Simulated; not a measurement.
System: NbTe₂ (a slab or sheet, periodic in two directions).

Starting cell:
```xyz
3
Lattice="3.5942 0.0000 0.0000 -1.7971 3.1127 0.0000 0.0000 0.0000 32.0000" Properties=species:S:1:pos:R:3 pbc="T T T"
Nb    0.0000    0.0000   16.0000
Te    0.0000    2.0751   17.8765
Te    1.7971    1.0376   14.1235
```

Method: a free-standing sheet under strain in its plane, atoms relaxed at each strain, energy counts from the given unstrained cell, the sheet is isolated along c, plane waves with PAW datasets, Γ-centred k mesh. Level: PBE with D3(BJ), no spin polarisation.

- wave cutoff: 420 eV
- k mesh: 15×15×1
- occupations: Gaussian
- smearing width: 0.1 eV
- boundary: isolated
- strain kind: along x

Describe the result: the energy change against strain. The strain takes the values −2, 0, 2, 5 %.

The energy rises on both sides of the starting structure, which is therefore the lowest of these points. The energy change is 9.91 meV/cell at strain −2 % and 52.68 meV/cell at 5 %; the lowest computed point is at strain 0 % (0.00 meV/cell).

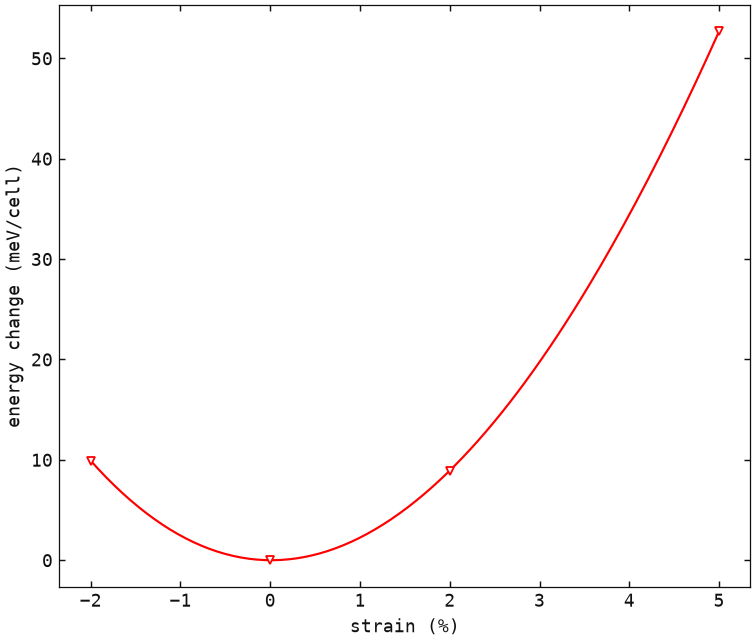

Wall times with 3 atoms in the input: PBE+D3(BJ) cell relaxation, 86 s; PBE+D3(BJ) relaxation (3 runs), 92 s to 2.5 min each. They ran on one thread (processor not recorded). Each time covers all that its run computed. The program was a development build.
